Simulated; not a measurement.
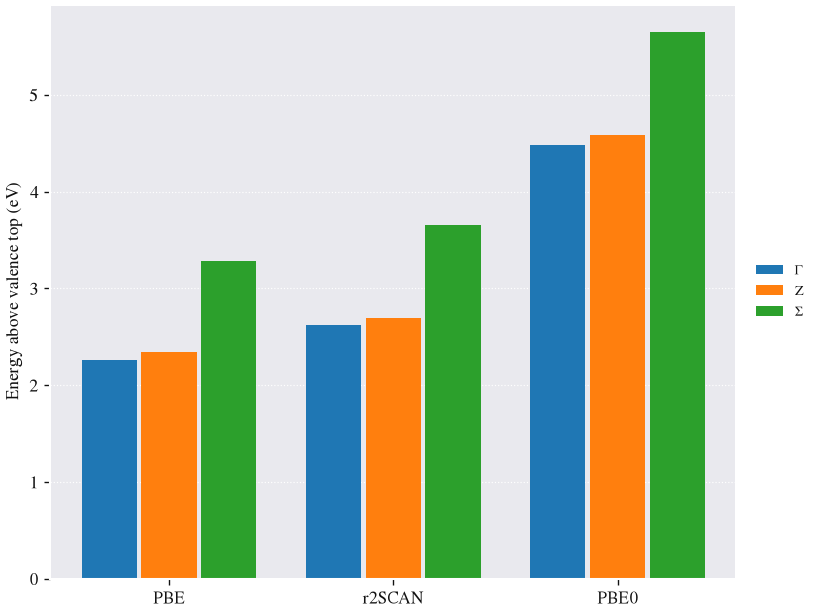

Lowest conduction level at each named k point, counted from the valence-band top at X, by several methods on one cell of ZrTiO4, space group I-4m2 (No. 119), 6 atoms in the primitive cell, relaxed with r2SCAN; a = 3.895 Å, c = 10.171 Å (tetragonal axes). All runs are without spin-orbit coupling and carry no moments. In reduced coordinates of the cell that was run, Z is (0.5, 0.5, −0.5), Σ is (−0.287, 0.287, 0.287) and X is (0, 0, 0.5). The cell is at 4 GPa in PBE.

```
method  program  Γ (eV)  Z (eV)  Σ (eV)
   PBE  unnamed    2.26    2.34    3.28
r2SCAN  unnamed    2.62    2.69    3.65
  PBE0  unnamed    4.48    4.58    5.65
```

Q: What does HSE06 give? It was run as: HSE06, built-in PAW set, 6×6×6 k mesh, 420 eV cutoff, fixed occupations.

A: HSE06 screens off the long-range part of PBE0's exact exchange, so it lies between PBE and PBE0, here 0.75 eV under PBE0 at Γ. HSE06 gives 3.73 eV at Γ, 3.83 eV at Z and 4.88 eV at Σ, which is +1.47 eV from PBE at Γ.

Q: Does HSE06 shift these levels rigidly from PBE?

A: The shifts are +1.47 eV at Γ, +1.49 eV at Z and +1.60 eV at Σ, and at points that aren't plotted +1.65 eV (X), +1.62 eV (N), +1.63 eV (P) and +1.63 eV (Y): over the named points that both runs hold, a spread of 0.18 eV on a mean of 1.58 eV, so one shift describes them well.

Q: How do the methods rank at Γ?

A: From low to high: PBE 2.26, r2SCAN 2.62, HSE06 3.73, PBE0 4.48 eV.

Settings. PBE: built-in PAW set, 10×10×10 k mesh, 420 eV cutoff, Fermi-Dirac smearing of 0.02 eV. r2SCAN: built-in PAW set, 10×10×10 k mesh, 500 eV cutoff, fixed occupations. PBE0: built-in PAW set, 6×6×6 k mesh, 420 eV cutoff, fixed occupations.

The cell was built by a generator and needn't be a form met in nature. r2SCAN, HSE06 and PBE0: the PAW data sets were made with another functional. LDA, GGA and most meta-GGA functionals understate gaps. HSE06 and PBE0: the k mesh is thin for exact exchange. In reduced coordinates of the cell that was run, X is (0, 0, 0.5), N is (0, 0.5, 0), P is (0.25, 0.25, 0.25) and Y is (−0.073, 0.073, 0.5).

Wall times with 6 atoms in the input: PBE band structure, 8.2 s; r2SCAN single point, 15 s; HSE06 single point, 2.6 min; PBE0 single point, 2.6 min. They ran on 4 threads of Arm Neoverse V2. Launch command: `dft run input.yaml --threads 4 --pin off --max-ram 6451MiB --backend cpu --events-out ev --progress --plain --runs-dir out`. This isn't a like-for-like benchmark. The hosts were shared, so the times are rough. The program was a development build.
